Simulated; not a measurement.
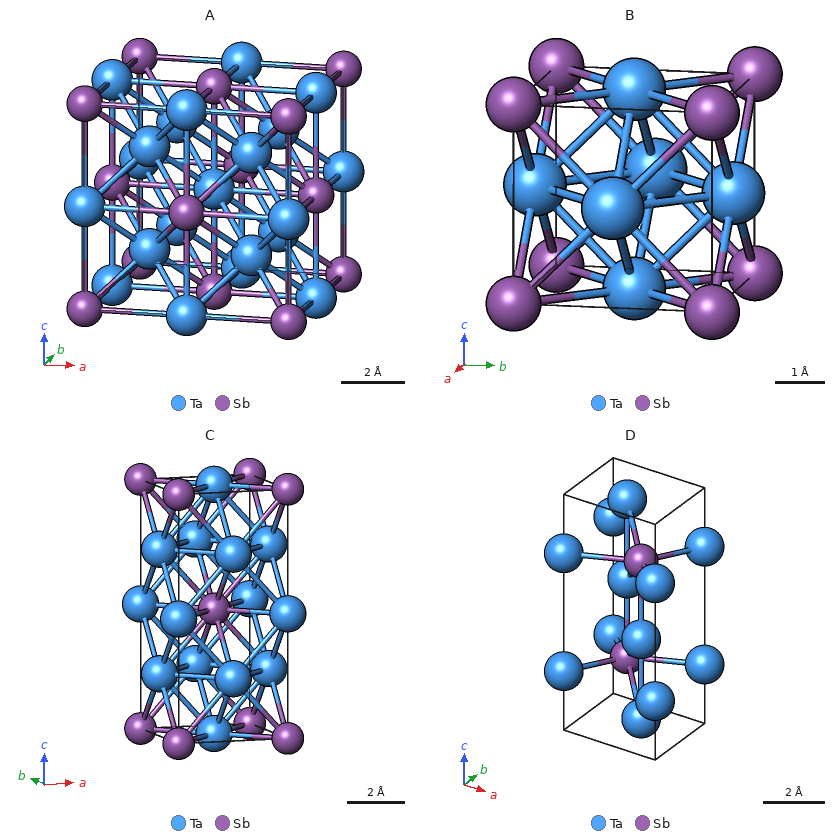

Four structures of Ta3Sb, each relaxed to rest (conventional cells in solid outline, small ones repeated, each panel with its own scale). Method: DFT PBE, scalar-relativistic, plane waves, PAW, without spin polarisation.

What are the structures shown?

Answer. A: D0₃ (BiF₃ or Fe₃Al type), Fm-3m; B: Cu₃Au (L1₂) type, Pm-3m; C: 8 atoms a cell on a body-centred tetragonal lattice, I4/mmm; D: 8 atoms a cell on a primitive hexagonal lattice, P6_3/mmc.

Rank them by energy, lowest first.

Answer. B, then C (+77 meV/atom), A (+217 meV/atom) and D (+437 meV/atom), energies at zero smearing.

Collect the results in a table.

Answer.
| panel | structure | E − E(lowest) (meV/atom) | volume (Å³/atom) | gap (eV) |
| --- | --- | --- | --- | --- |
| B | Pm-3m | 0 | 18.7 | metal |
| C | I4/mmm | 77 | 18.9 | metal |
| A | Fm-3m | 217 | 18.8 | metal |
| D | P6_3/mmc | 437 | 19.9 | metal |

Some of these may be structure types tried for this composition rather than known phases, and the most stable form need not be among them. Gaps are taken on the k-mesh, the band path or extra points of each run.

Timing: 4 timed runs behind this (PBE cell relaxation; inputs of 4 to 8 atoms) needed 20 s to 2.4 min of wall time each, on one thread of Arm Neoverse V2 or Intel Xeon Platinum 8581C (Emerald Rapids). The hosts were shared with other jobs. The program was a development build.
